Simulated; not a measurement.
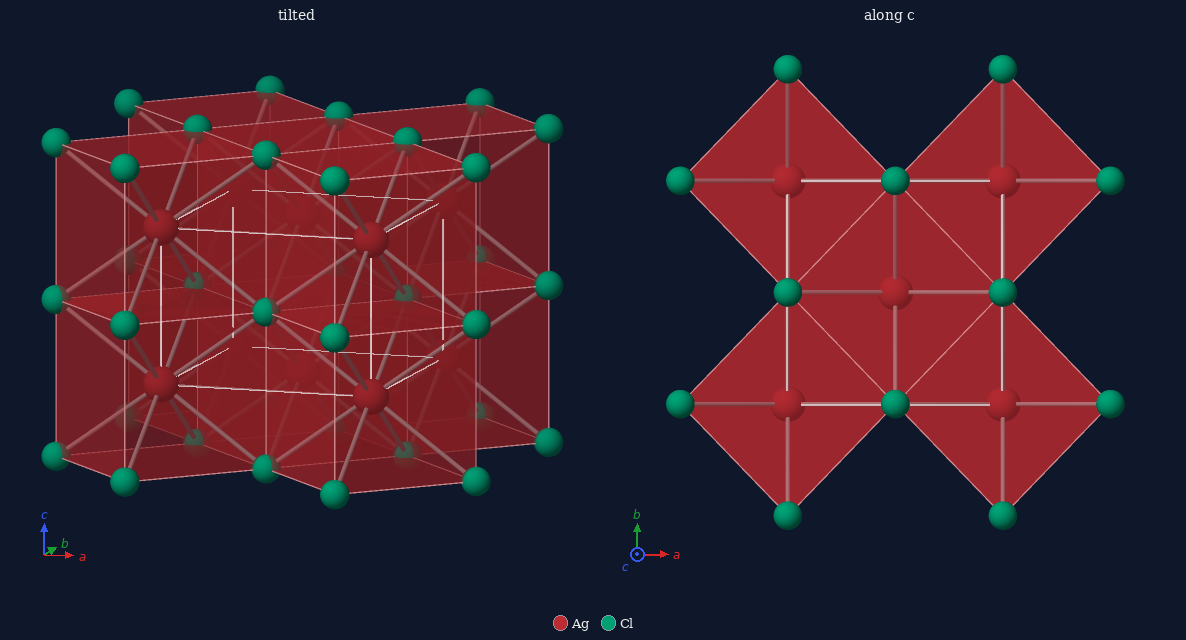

Figure: polyhedral view slightly off an axis and along the c axis. The outline marks the conventional unit cell. A few atoms beyond the faces are included.

AgCl, space group Cmmm (No. 65), a = 4.713 Å, b = 4.892 Å, c = 3.396 Å, α = 90.00°, β = 90.00°, γ = 90.00°. The cell started as a structure type filled with these elements by a generator (whether the compound takes this form wasn't checked). The cell was then strained or its atoms displaced on purpose. It went into a calculation with the program.

This one geometry was computed with an electronic-structure code (DFT, plane waves, PAW) at three levels of theory: HSE06, r2SCAN and PBE. It was relaxed with r2SCAN and then strained.

**Which level gives the highest pressure at this volume, and what does that say about its equilibrium volume?**

Highest: HSE06 (1.3 GPa) and PBE (1.7 GPa), which points to the largest equilibrium volume. Lowest, with the smallest volume: r2SCAN (0.0 GPa). Levels within 0.5 GPa of each other can't be told apart.

**How does the band gap change with the level of theory?**

PBE: a gap of 0.47 eV, indirect; r2SCAN: a gap of 1.11 eV, indirect; HSE06: a gap of 1.89 eV, indirect.

**Collect the results in a table.**

| level | cutoff (eV) | k-mesh of the run's cell | gap (eV) | pressure (GPa) |
| --- | --- | --- | --- | --- |
| HSE06 | 420 | 6×6×6 | 1.89 | 1.3 |
| r2SCAN | 500 | 8×8×8 | 1.11 | 0.0 |
| PBE | 420 | 8×8×8 | 0.47 | 1.7 |

Gaps are taken on the k-mesh, the band path or extra points of each run.

Wall-clock times with 2 atoms in the input: PBE single point, 2.8 s; r2SCAN single point, 6.1 s; HSE06 single point, 93 s. They ran on 4 threads (processor not recorded). Launch command: `dft run input.yaml --threads 4 --pin off --max-ram 3686MiB --backend cpu --events-out ev --progress --plain --runs-dir out`. This isn't a like-for-like benchmark. The program was a development build.
